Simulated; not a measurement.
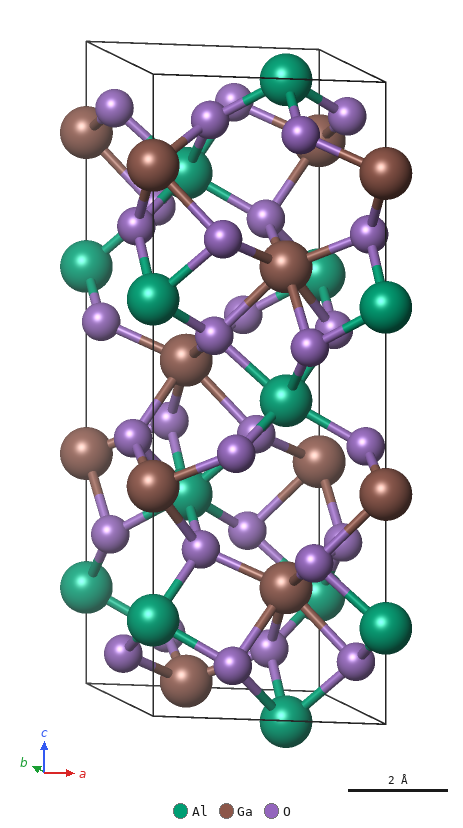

The figure gives a ball-and-stick picture of the atoms, viewed slightly off an axis. The lines enclose the conventional unit cell; boundary atoms appear with their images.

AlGaO$_{3}$, space group R3c (No. 161), a = 4.87 Å, b = 4.87 Å, c = 13.19 Å, α = 90.00°, β = 90.00°, γ = 120.00°.

Calculation details: difference of finished runs, DFT, r2SCAN, plane waves, PAW; an energy cutoff of 500 eV.

What is the band gap, if any?

Answer. An insulator at this level, with a gap of 4.81 eV.

The model was built from a structure type filled with these elements by a generator (whether the compound takes this form wasn't checked). Earlier steps of the study may have refined or changed the cell and positions. It went into a calculation with the program.
